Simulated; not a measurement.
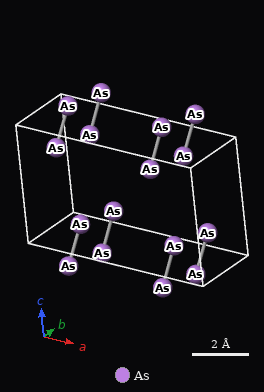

This is the input geometry for a relaxation of crystalline As (built on the O_12 type) (coarse preliminary run). The picture is a ball-and-stick view of the cell of the calculation, seen slightly off an axis.

Case: O type (C2/m, No. 12).

Computed with DFT PBE, scalar-relativistic, plane waves, PAW.

Input
```yaml
crystal:
  lattice:
    - [5.3033822514, -3.7483001533, 0.0]
    - [5.3033822514, 3.7483001533, 0.0]
    - [-2.1882141112, 0.0, 4.4275057156]
  atoms:
    - { symbol: As, position: [0.826, 0.826, 0.174] }
    - { symbol: As, position: [0.174, 0.174, 0.826] }
    - { symbol: As, position: [0.248, 0.248, 0.186] }
    - { symbol: As, position: [0.752, 0.752, 0.814] }
    - { symbol: As, position: [0.7691, 0.3029, 0.181] }
    - { symbol: As, position: [0.6971, 0.2309, 0.819] }
    - { symbol: As, position: [0.2309, 0.6971, 0.819] }
    - { symbol: As, position: [0.3029, 0.7691, 0.181] }
basis:
  ecutwfc: 420
kpoints:
  mp_grid: { grid: [4, 4, 4] }
hamiltonian:
  xc: pbe
scf:
  occupations: { method: gaussian, width: 0.1 }
  lower_state_search: "off"
output:
  forces: true
  stress: true
  eigenvalues: true
relax:
  adjacent_minimum: "off"
  f_tol: 0.04
  max_steps: 70
  cell: { stress_tol: 0.4 }
```

**Where does the relaxation end?**

The largest moves relative to the cell, 0.52 Å, are those of As1 and As2. As1 goes along [−1 −1 1]. Cell: a = b 6.494 → 5.646 Å (−13.1 %), c 4.939 → 5.646 Å (+14.3 %), α 111.2° → 90.4°, β 111.2° → 90.4°, γ 70.5° → 90.2°. Volume +2.2 %. Among the contacts that change: As1–As4 1.594 → 2.569 Å, As5–As6 1.603 → 2.569 Å, As1–As4 (another image) 3.578 → 3.077 Å, As5–As6 (another image) 3.556 → 3.076 Å. The space group, which depends on the tolerance, stays C2/m (No. 12). After 22 accepted moves (26 points after the start) the energy has fallen by 5153 meV per atom. Largest force component: 42 eV/Å at the start, 0.011 eV/Å at the end. The pressure goes from 91.43 to 0.08 GPa. The line search rejected the trial steps at points 13, 17 of the run, counted from 0. At 2 points the geometry stayed and the basis and grid were re-selected for the new cell (energy shift of 20.5 meV per atom at most each time). The run took roughly 4 core-minutes on a shared host.

Step by step:

```
step  E − E(0), meV/atom  largest force component, eV/Å  pressure, GPa  volume, Å³/atom                      note
   0                0.00                        41.7010          91.43           22.003                          
   1            -4119.95                         5.9510          12.94           23.945                          
   2            -4424.70                         4.2429           7.32           23.095                          
   3            -4721.29                         2.0817           3.89           22.056                          
   4            -4841.07                         1.3829           2.51           21.449                          
   5            -4943.83                         0.7951           0.33           21.335                          
   6            -5020.21                         0.5965           2.05           20.439                          
   7            -5025.80                         0.3301           5.50           19.877                          
   8            -5068.80                         0.2984           0.29           21.135                          
   9            -5086.22                         0.3575           0.40           21.992                          
  10            -5091.44                         0.1978           0.67           21.175                          
  11            -5101.01                         0.1075           0.56           21.293                          
  12            -5102.71                         0.0725          -0.07           21.619                          
  13            -5100.56                         0.2163          -0.37           22.089                  rejected
  14            -5108.33                         0.0684          -0.44           21.716                          
  15            -5111.78                         0.0853           0.14           21.466                          
  16            -5113.07                         0.0867          -0.03           21.500                          
  17            -5109.19                         0.1887           1.20           20.966                  rejected
  18            -5116.55                         0.0652          -0.07           21.387                          
  19            -5116.77                         0.1031           0.02           21.404                          
  20            -5117.52                         0.0319           0.02           21.495                          
  21            -5138.06                         0.0385           1.20           21.495  same geometry, new basis
  22            -5147.37                         0.0579           0.13           22.128                          
  23            -5150.91                         0.1195           0.18           22.583                          
  24            -5151.28                         0.0839           0.16           22.243                          
  25            -5152.36                         0.0110           0.04           22.492                          
  26            -5152.94                         0.0112           0.08           22.492  same geometry, new basis
```

Final geometry:

```
As
1.0
     3.92296   -3.99992    0.69605
     3.92296    3.99992    0.69605
    -1.03755    0.00000    5.54934
As
8
Cartesian
  5.8288 0.0000 2.3295
  0.9795 0.0000 4.6120
  1.5595 0.0000 1.5904
  5.2489 0.0000 5.3510
  3.6946 -2.1844 1.9603
  3.1137 -2.1844 4.9812
  3.1137 2.1844 4.9812
  3.6946 2.1844 1.9603
```

The end point in the same view:

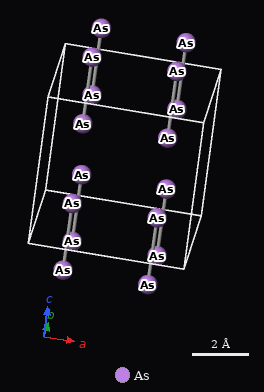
